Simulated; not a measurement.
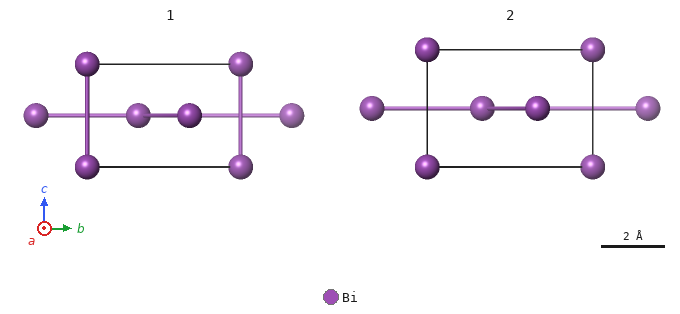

Two geometries of crystalline Bi (built on the omega_191 type) (coarse preliminary run), drawn at one scale. One is the start of a relaxation, the other its converged end. Style: ball-and-stick. Shown: the cell of the calculation, along the a axis.

Theory: DFT PBEsol, scalar-relativistic, plane waves, PAW. (plane-wave cutoff 420 eV; k-point mesh 3 × 3 × 6; occupations gaussian; smearing width 0.1 eV; no spin polarisation; cell and atoms relaxed; force threshold 0.04 eV/Å; at most 70 steps)

Which one is relaxed?

Structure 1 is the relaxed one. Case: omega type (P6/mmm, No. 191). After 5 accepted moves (7 points after the start) the energy has fallen by 1.063 eV per cell of the calculation. All forces vanish by symmetry, so only the cell relaxes. The pressure goes from −8.30 to 0.04 GPa. At 2 points the geometry stayed and the basis and grid were re-selected for the new cell (energy shift of 3.5 meV per cell of the calculation at most each time). No atom moves by more than 0.005 Å relative to the cell. The drawn cell changes as follows: a = b 6.086 → 5.642 Å (−7.3 %), c 3.731 → 3.274 Å (−12.2 %); the volume changes by −24.6 %. Near-neighbour distances that change, for instance: Bi–Bi 3.731 → 3.274 Å, Bi–Bi 3.514 → 3.257 Å. The space group stays P6/mmm (No. 191). The run took about 19 core-seconds on a shared host.
